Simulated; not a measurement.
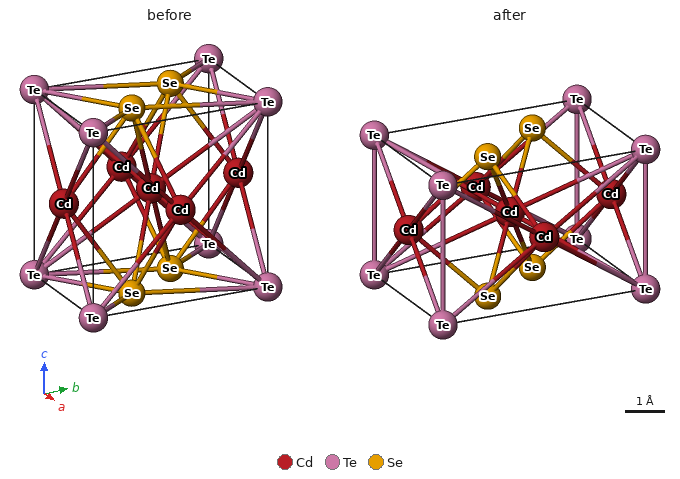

The structure of crystalline Cd3TeSe2 (a generated structure, set up in P6/mmm) before (left) and after (right) a relaxation, at one scale.

Style: ball-and-stick. Shown: the cell of the calculation, slightly off an axis.

Computed with DFT PBE, scalar-relativistic, plane waves, PAW. (plane-wave cutoff 420 eV; k-point mesh 6 × 6 × 8; occupations gaussian; smearing width 0.1 eV; no spin polarisation; cell and atoms relaxed; force threshold 0.01 eV/Å; at most 80 steps)

**Summarise the run.**

No atom moves by more than 0.005 Å relative to the cell. The volume changes by +1.7 %, with a = b 6.286 → 7.305 Å (+16.2 %), c 4.877 → 3.674 Å (−24.7 %). Near-neighbour distances that change, for instance: Te–Te 4.877 → 3.674 Å, Se–Te 3.629 → 4.218 Å, Cd–Se 3.040 → 2.797 Å, Cd–Te 3.978 → 4.088 Å. Bond angles that change, for instance: Se–Cd–Se 73.3° → 97.9°, Cd–Se–Cd 106.7° → 82.1°, Se–Cd–Se 106.7° → 82.1°. The space group stays P6/mmm (No. 191). Over 10 accepted moves (12 points after the start) the energy falls by 324 meV per atom. All forces vanish by symmetry, so only the cell relaxes. The pressure goes from −2.57 to 0.00 GPa. The SCF was repeated twice at an unchanged geometry on a basis and grid sized afresh for the cell, which shifted the energy by 5.9 meV per atom at most.

The PBE cell relaxation behind this (6 atoms in its input) took 5.3 min on one thread of Arm Neoverse V2, with a peak memory of 0.63 GiB. Launch command: `dft run input.yaml --threads 1 --pin off --max-ram 2560MiB --backend cpu --events-out ev --progress --plain --runs-dir out`. The host was shared, so the time is rough. The program was a development build.
